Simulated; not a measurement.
## Single-point calculation of HgSe

- system: HgSe (2 atoms in the cell)
- method: DFT PBE, scalar-relativistic, plane waves, PAW, no spin polarisation

The structure was built on a prototype by a generator; it need not be a known phase. It belongs to a series of runs on one base structure; here: atom 1 (Hg) moved 0.02 A along z. Figures and captions count atoms from 1; the log counts them from 0 in places.

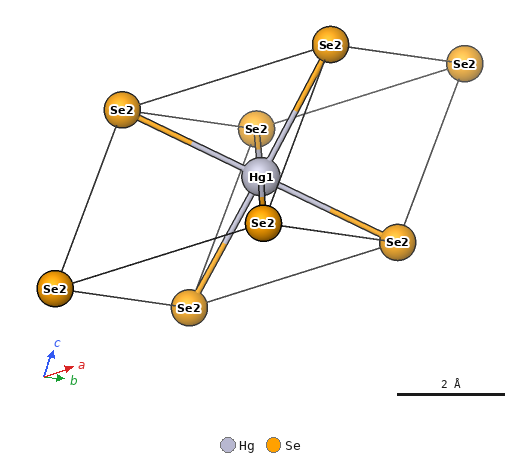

Figure 1. The structure as given in the input (ball-and-stick view of the cell of the calculation, seen at an oblique angle; atoms are numbered from 1 in the order of the input). An atom can appear more than once, as a periodic image. Near neighbours in the periodic cell (some may lie outside the picture): Hg has 6 Se at 2.88 to 2.92 Å; Se has 6 Hg at 2.88 to 2.92 Å.

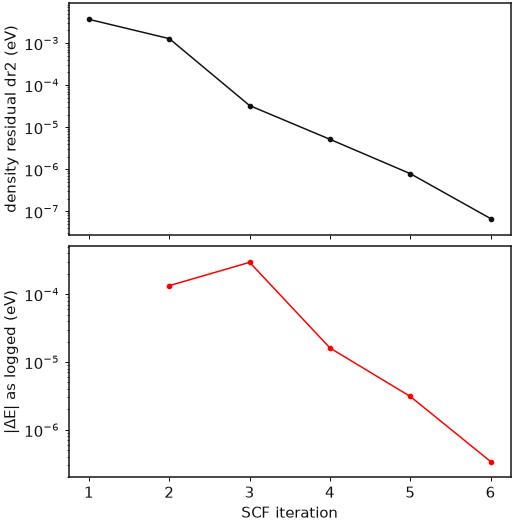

Figure 2. Convergence of the self-consistent field: density residual dr2 and size of the energy change against the SCF iteration. The residual falls at every step.

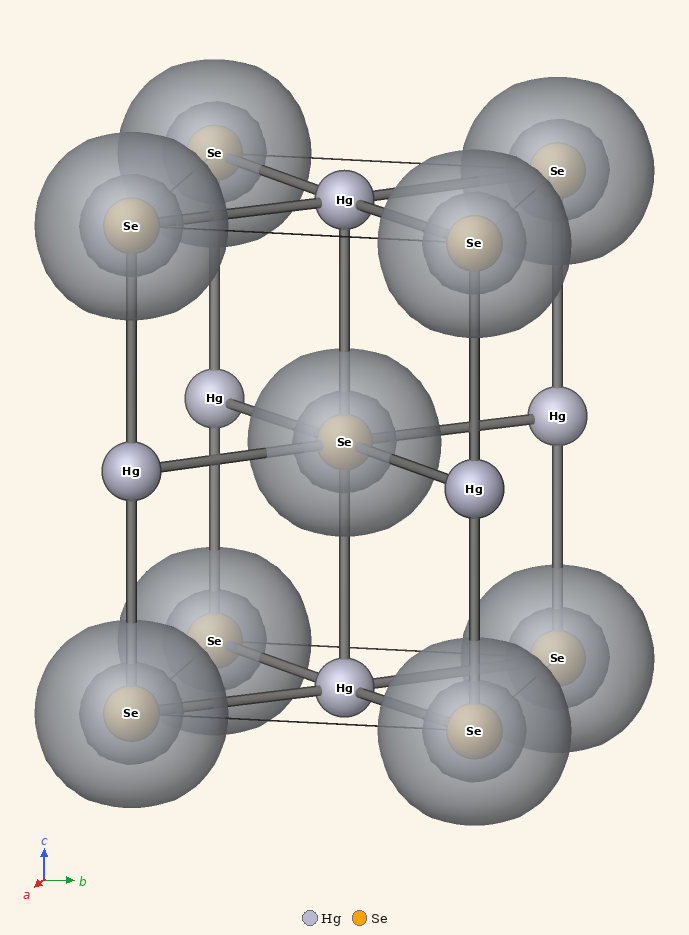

Figure 3. Isosurface of the ELF at 0.7 (grey), seen slightly off an axis. Core shells and regions of very low density are left out. Sticks mark near contacts. The outline is the cell set on symmetry axes. Values along some short contacts: Hg–Se (2.88 Å): the ELF peaks at about 0.80 in the valence shell of Se, 0.8 Å from its nucleus, and drops to about 0.20 between the two atoms (no shared pair; the contact is polar). The plotted fields are those of the smooth pseudo-waves, so they aren't physical inside the PAW spheres.

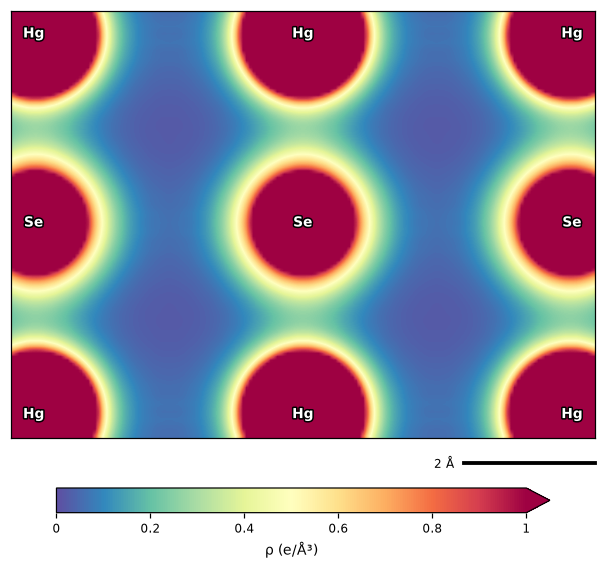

Figure 4. Valence charge density (pseudo) on the (100) plane of the conventional cell. Atoms in the plane: Hg and Se. Hg–Se (2.88 Å): the density is about 0.28 e/Å³ at the midpoint. Away from the nuclei the density in this plane falls to 0.02 e/Å³ at its lowest.

The input and output of the run follow.

The input:
```yaml
crystal:
  lattice:
    - [0.0, 2.8950399994, 2.8950399994]
    - [2.8950399994, 0.0, 2.8950399994]
    - [2.8950399994, 2.8950399994, 0.0]
  atoms:
    - { symbol: Hg, position: [0.5034541837, 0.5034541837, 0.4965458163] }
    - { symbol: Se, position: [0.0, 0.0, 0.0] }
basis:
  ecutwfc: 420
  ecutrho_ratio: 4
kpoints:
  mp_grid: { grid: [10, 10, 10] }
hamiltonian:
  xc: pbe
scf:
  occupations: { method: gaussian, width: 0.05 }
output:
  forces: true
  stress: true
  eigenvalues: true
  write_density: true
  write_potential: true
  elf: true
  volumetric_format: npy
```

Run as:
```bash
dft run input.yaml --threads 2 --pin off --max-ram 2662MiB --backend cpu --events-out ev --progress --plain --runs-dir out
```

Output:
```
Engine: dft, aarch64-unknown-linux-gnu
Pseudopotentials: kind: paw
Pseudopotential: Hg, paw, valence charge 20, recommended cutoff 420 eV (normal), Hg.paw
Pseudopotential: Se, paw, valence charge 16, recommended cutoff 420 eV (normal), Se.paw
Functional definition: PBE
  parameter kappa = 0.804
  parameter beta = 0.06672455060314922
  exchange = pbe_x(kappa = kappa, mu = beta*pi^2/3)
  correlation = pbe_c(beta = beta)
Crystal: 2 atoms, lattice volume = 48.528 Å³
Basis set: ecut = 420 eV, 941 PW (Γ), exchange–correlation on 60×60×60 points (8 copies of the dense FFT grid, shifted against one another)
Bands: 22, of which v1, the nominal top of the filled ones, is band 18 counted from 1 (17 counted from 0)
Symmetry: 8 space group operations
Space group: I4mm (ITA 107), of the structure as read, at distance tolerance 3.6e-5 Å
k-points: 102 of 1000 (time reversal used)
Non-local potential: Hg, projectors of the file, l = 0: 3, l = 1: 2, l = 2: 2, l = 3: 1
Non-local potential: Se, projectors of the file, l = 0: 2, l = 1: 2, l = 2: 3, l = 3: 1
PAW form: soft (Blöchl's): semilocal exchange-correlation on the pseudo side does not see the compensation charge
PAW one-centre angular grid: Hg, 590 points (default); XC on 64 Gauss nodes
PAW one-centre angular grid: Se, 590 points (default); XC on 64 Gauss nodes
Initial density: superposition of atomic densities (neutral atoms: chi_scale 0, normalization atom), corrected by the library's trained network
Initial wavefunctions: pseudopotential atomic-orbital guess
Functional: x = pbe(κ = 0.804, μ = 0.2195149727645171), c = pbe(β = 0.06672455060314922)
SCF iter   1: F=—  HF=-19282.642663 eV  |F-HF|=—  |Δ(HF+E_count)|=         —  Δρ=2.03e-3  dr2=3.65e-3  ethr=1.77e-3  ⟨swp⟩=5.8  Hψ=9529  notcnv=0
preconditioner: auto → Kerker (q_TF=auto, 2.596 Å⁻¹)  [metal: Δε(μ)=0.046 eV  Ē_g=11.098 eV  σ=0.050 eV  W_gap=0.48  n_scr=14 (ndim 8)  ℏωp=22.6 eV  f_vac=0.040  D(μ)=0.75/eV (n_scr^D=0)]
SCF iter   2: F=—  HF=-19282.642797 eV  |F-HF|=—  |Δ(HF+E_count)|=   1.34e-4  Δρ=1.14e-3  dr2=1.27e-3  ethr=1.02e-5  ⟨swp⟩=2.1  Hψ=3358  notcnv=0
SCF iter   3: F=—  HF=-19282.642501 eV  |F-HF|=—  |Δ(HF+E_count)|=   2.96e-4  Δρ=2.87e-4  dr2=3.26e-5  ethr=3.53e-6  ⟨swp⟩=2.9  Hψ=3653  notcnv=0
SCF iter   4: F=—  HF=-19282.642485 eV  |F-HF|=—  |Δ(HF+E_count)|=   1.61e-5  Δρ=1.62e-4  dr2=5.15e-6  ethr=9.05e-8  ⟨swp⟩=2.0  Hψ=3675  notcnv=0
SCF iter   5: F=—  HF=-19282.642488 eV  |F-HF|=—  |Δ(HF+E_count)|=   3.10e-6  Δρ=3.28e-5  dr2=7.86e-7  ethr=1.43e-8  ⟨swp⟩=2.0  Hψ=3056  notcnv=0
SCF iter   6: F=-19282.642489 eV  HF=-19282.642489 eV  |F-HF|=4.09e-8  |Δ(HF+E_count)|=   3.39e-7  Δρ=1.13e-5  dr2=6.74e-8  ethr=2.78e-10  ⟨swp⟩=6.0  Hψ=13706  notcnv=0
SCF 1 converged in 6 iterations: F = -19282.642489 eV  dr2 = 6.74e-8
  greatest PAW one-centre occupation: 1.000 electrons in one spin orbital (limit 2), on the Hg atom at site 0 (counted from 0), in its partial waves of l = 0
SCF converged after 6 iterations
Free energy (F): -19282.642489 eV
Harris-Foulkes:  -19282.642489 eV  (|F-HF|=4.09e-8)
Internal energy: -19282.641271 eV  (E = F + TS)
E sigma→0 (E₀):  -19282.641880 eV
Entropy (-TS):   -0.001217 eV (-0.609 meV/atom)
Fermi energy:    10.880816 eV
--- Per-component energies (eV) ---
  E_band       = -790.154143
  E_kinetic    = 720.276853
  E_local      = -4981.852638  (includes V_loc(G=0)·N_el)
  E_nonlocal   = -521.844691
  E_hartree    = 2287.770852
  E_xc         = -323.717429
  E_vxc        = -359.300446  (∫ρ·V_xc dr)
  E_paw        = -11856.154756  (= ΣΔE_a)
  E_vpaw       = -222.987949  (= ΣTr[D̂ρ^β])
  E_aug_tail   = 0.000346  (compensation charges beyond the density's cutoff)
  E_ewald      = -4607.119809
  E_smearing   = -0.001217  (= −TS)
  E_closure    = -0.000000  (closes the sum)
  Σ components = -19282.642489   (vs F -19282.642489, Δ=0.00e0)
--- Forces (eV/Å), atoms counted from 1 ---
  atom   1  Hg     0.00000000     0.00000000    -0.03757606
  atom   2  Se     0.00000000     0.00000000     0.03757519
  max |Σ_I F_I| component: 8.73e-7 eV/Å
--- Stress (GPa, compression-positive) ---
       -0.011764       0.000000       0.000000
        0.000000      -0.011764       0.000000
        0.000000       0.000000       0.013525
  P = ⅓ Tr σ = -0.0033 GPa (-0.033 kbar)
--- Band table (eV; the first three rows and the last of 102) ---
  k-point 0: bands = ["-103.3900", "-51.8504", "-51.8503", "-51.8503", "-36.5151", "-36.5150", "-36.5142", "-36.5142", "-36.5142", "-2.4370", "4.5677", "4.5689", "4.5898", "4.5898", "4.5902", "9.5244", "9.8837", "9.8837", "9.8845", "20.0870", "20.0870", "20.0938"]
  k-point 1: bands = ["-103.3900", "-51.8505", "-51.8503", "-51.8503", "-36.5151", "-36.5150", "-36.5142", "-36.5142", "-36.5142", "-2.3628", "4.5192", "4.5205", "4.5727", "4.6105", "4.6107", "8.3696", "9.9868", "9.9870", "11.0699", "18.6666", "19.4386", "19.4418"]
  k-point 2: bands = ["-103.3900", "-51.8506", "-51.8504", "-51.8503", "-36.5151", "-36.5150", "-36.5142", "-36.5142", "-36.5141", "-2.1560", "4.3939", "4.3953", "4.5000", "4.6707", "4.6708", "7.2143", "10.2606", "10.2607", "12.3059", "17.1469", "18.2135", "18.2154"]
  k-point 101: bands = ["-103.3900", "-51.8513", "-51.8506", "-51.8506", "-36.5152", "-36.5149", "-36.5142", "-36.5140", "-36.5140", "-1.6127", "4.3980", "4.7021", "4.9240", "4.9240", "5.3647", "6.6682", "8.5645", "8.5645", "8.7998", "17.0711", "20.1061", "20.8923"]
```

Key numbers:

- outcome: converged
- space group (tolerance 0.01 Å): I4mm (107)
- electrons treated: 36
- free energy: −19282.6425 eV
- Fermi energy: 10.881 eV
- gap on the k-point mesh: none (metallic)
- pressure: 0.00 GPa
- largest force (length of the vector): 0.038 eV/Å
- hardware: 2 threads of Arm Neoverse V1, 24 GiB of memory available, shared host
- wall time: 6.5 s (CPU time 13 s)
- peak memory: 0.41 GiB

Spin–orbit coupling is left out, which matters for Hg.
